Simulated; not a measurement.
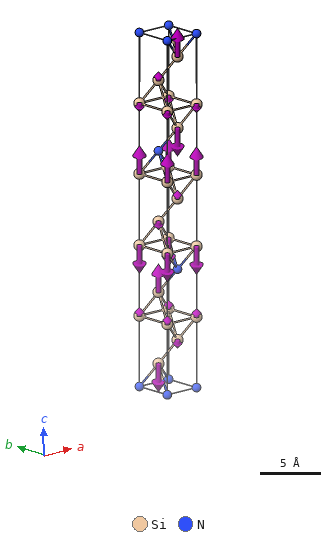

This is a relaxation of solid Si4N (a generated structure, set up in R-3m) (coarse preliminary run). The starting structure is drawn; purple arrows show the displacements (the part carried along by the change of the cell is left out), magnified 5 times.

The picture is a ball-and-stick view of the conventional cell (3 times the calculation's cell), seen from a free direction. Lengths and directions refer to the drawn axes.

These are results of an electronic-structure code, DFT PBE, scalar-relativistic, plane waves, PAW, not measurements.

Input file:
```yaml
crystal:
  lattice:
    - [1.3839876, 0.79904561, 11.23185141]
    - [-1.3839876, 0.79904561, 11.23185141]
    - [0.0, -1.59809122, 11.23185141]
  atoms:
    - { symbol: Si, position: [0.39893299, 0.39893299, 0.39893299] }
    - { symbol: Si, position: [0.80019099, 0.80019099, 0.80019099] }
    - { symbol: Si, position: [0.19980901, 0.19980901, 0.19980901] }
    - { symbol: Si, position: [0.60106701, 0.60106701, 0.60106701] }
    - { symbol: "N", position: [0.0, 0.0, 0.0], spin: 1.0 }
basis:
  ecutwfc: 420
kpoints:
  mp_grid: { grid: [6, 6, 6] }
hamiltonian:
  xc: pbe
scf:
  occupations: { method: gaussian, width: 0.1 }
  lower_state_search: "off"
output:
  forces: true
  stress: true
  eigenvalues: true
  populations: true
magnetization:
  spin_polarized: true
relax:
  adjacent_minimum: "off"
  f_tol: 0.04
  max_steps: 70
  cell: { stress_tol: 0.4 }
```

Run as
```bash
dft run input.yaml --threads 1 --pin off --max-ram 2560MiB --backend cpu --events-out ev --progress --plain --runs-dir out
```

Atoms of which element are displaced furthest, and by how much?

Answer. Silicon: up to 0.55 Å, against 0.00 Å for nitrogen.

What did the optimiser do to the structure, and how much energy did it gain?

Answer. After 6 accepted moves (8 points after the start) the energy has fallen by 800 meV per atom. Largest force component: 1.9 eV/Å at the start, 0.0045 eV/Å at the end. The pressure goes from −10.44 to −0.19 GPa. The line search rejected the trial step at point 4 of the run, counted from 0. At 1 point the geometry stayed and the basis and grid were re-selected for the new cell (energy shift of 0.7 meV per atom at most each time). The largest moves relative to the cell, 0.55 Å, are those of Si1 and Si4. Si1 goes along −c. N stays in place. The drawn cell changes as follows: a = b 2.768 → 2.739 Å (−1.1 %), c 33.696 → 28.767 Å (−14.6 %); the volume changes by −16.4 %. Near-neighbour distances that change, for instance: Si1–N5 2.728 → 2.072 Å, Si1–Si1 2.768 → 2.739 Å, Si1–Si2 2.791 → 2.820 Å, Si2–Si3 2.746 → 2.741 Å. The space group stays R-3m (No. 166). The program noted that the starting moments weren't kept. The run may lie on a higher electronic state than the lowest, so the end point isn't shown to be the ground-state structure. The run took 2.7 min on 1 thread of Intel(R) Xeon(R) Processor @ 2.70GHz, with other jobs on the host, peak memory 0.49 GiB.
